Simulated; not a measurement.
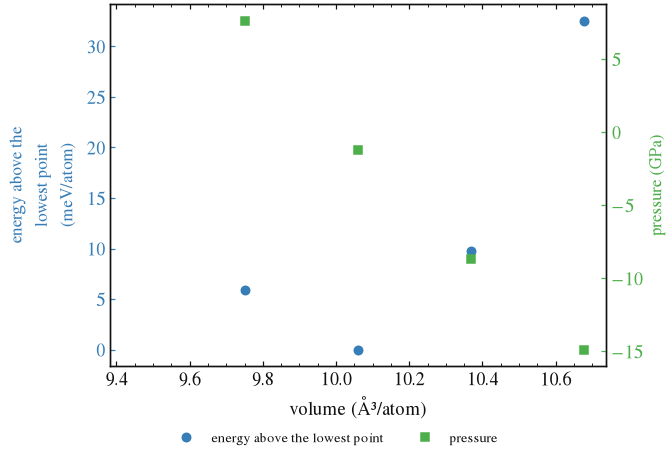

Plotted: energy above the lowest point and pressure against volume for Co, space group Fm-3m (No. 225) (one of a set of cubic test structures, which need not be the stable phase).

Method: equation of state of a cubic crystal from periodic Kohn-Sham density functional theory without spin, third-order Birch-Murnaghan fit to the free energies; pressure corrected for the finite basis (development build). Level: HSE06.

- structure type: fcc
- atoms in cell: 1
- space group number: 225
- lattice centring: face-centred primitive
- k mesh: 6×6×6
- occupation method: Fermi–Dirac
- occupation width: 0.1 eV
- wave cutoff: 700 eV
- datasets: hard PAW
- density tolerance: 1e-10 eV
- bands: 13
- density cutoff ratio: 4
- search for lower states: default
- exchange singularity: regularized

The point at volume 9.44 Å³/atom is left out of the plot. What does the calculation give there?

| volume (Å³/atom) | energy above the lowest point (meV/atom) | pressure (GPa) |
| --- | --- | --- |
| 9.44 | 30.4 | 18.2 |

Caveats: coarse k-mesh, values are not converged in k; cubic model structure, not the ambient form; known magnet treated without spin, far from its ground state; pseudopotentials made with PBE, not this functional.
